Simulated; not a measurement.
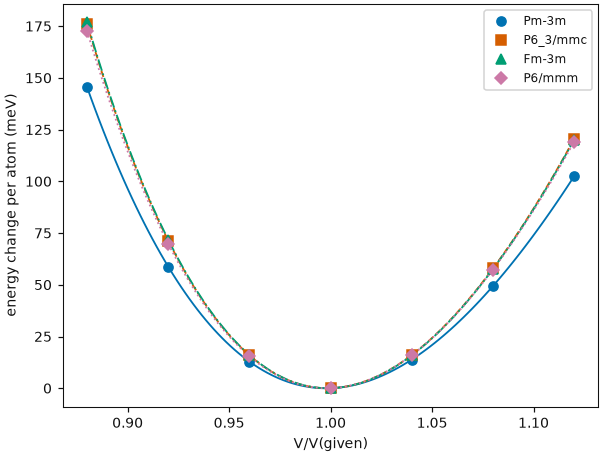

Calculation: plane-wave DFT, scalar-relativistic PAW made under PBE with cores redone for the functional, no dispersion; the given relaxed cell is scaled uniformly, energy at zero smearing counts from the unscaled cell, pressure at the given Fermi-Dirac smearing is positive in compression. Level: PBEsol, no spin polarisation.

```tsv
setting	value
wave cutoff	420 eV
smearing width	0.1 eV
```

**Figure.** Energy change per atom against V/V(given), with one curve for each structure, for Mn. Each energy curve has its own zero, so the curves don't rank the structures.

Settings that differ: Pm-3m: k mesh 16×16×16; P6_3/mmc: k mesh 17×17×9; Fm-3m: k mesh 18×18×18; P6/mmm: k mesh 11×11×15; V(given) differs: Pm-3m 11.44 Å³/atom, P6_3/mmc 10.33 Å³/atom, Fm-3m 10.37 Å³/atom, P6/mmm 10.40 Å³/atom.

The fitted equilibrium volumes, smallest first, are P6_3/mmc 10.32, Fm-3m 10.35, P6/mmm 10.38, Pm-3m 11.41 Å³/atom. The fitted bulk moduli, smallest first, are Pm-3m 235, P6/mmm 304, Fm-3m 309, P6_3/mmc 310 GPa.

Note: held non-magnetic: a magnetic state may lie lower.

Cost: 28 timed runs behind this (PBEsol equation of state) took 0.7 to 3.6 s of wall time each (median 1.2 s), on 2 threads of Arm Neoverse V2 (where recorded). Some hosts were shared, so the times are rough. The program was a development build.
